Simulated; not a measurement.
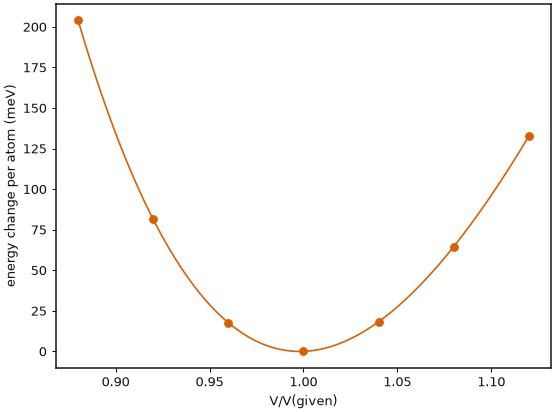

The plot gives the computed energy change per atom against V/V(given).

Computed with an electronic-structure code: plane-wave DFT, scalar-relativistic PAW made under PBE with cores redone for the functional, no dispersion; the given relaxed cell is scaled uniformly, energy at zero smearing counts from the unscaled cell, pressure at the given Fermi-Dirac smearing is positive in compression. Level: PBE, no spin polarisation.

For which of these solids was it computed?
A. Ge, P6_3/mmc (No. 194), 19.4 Å³/atom
B. Ba, Fm-3m (No. 225), 64.2 Å³/atom
C. Rh, Fm-3m (No. 225), 14.1 Å³/atom

Answer. C, Rh: energy change per atom from 0 meV to 204 meV, V0 14.04 Å³/atom, B0 257 GPa. The others give: Ge, energy change per atom from 0.00 meV to 71.72 meV, V0 19.4 Å³/atom, B0 63.1 GPa; Ba, energy change per atom from 0.00 meV to 26.21 meV, V0 64.03 Å³/atom, B0 8.16 GPa.

Time and hardware: 21 timed runs behind this (PBE equation of state) took 4 to 13 s of wall time each (median 9.6 s), on one thread (processor not recorded). The program was a development build.
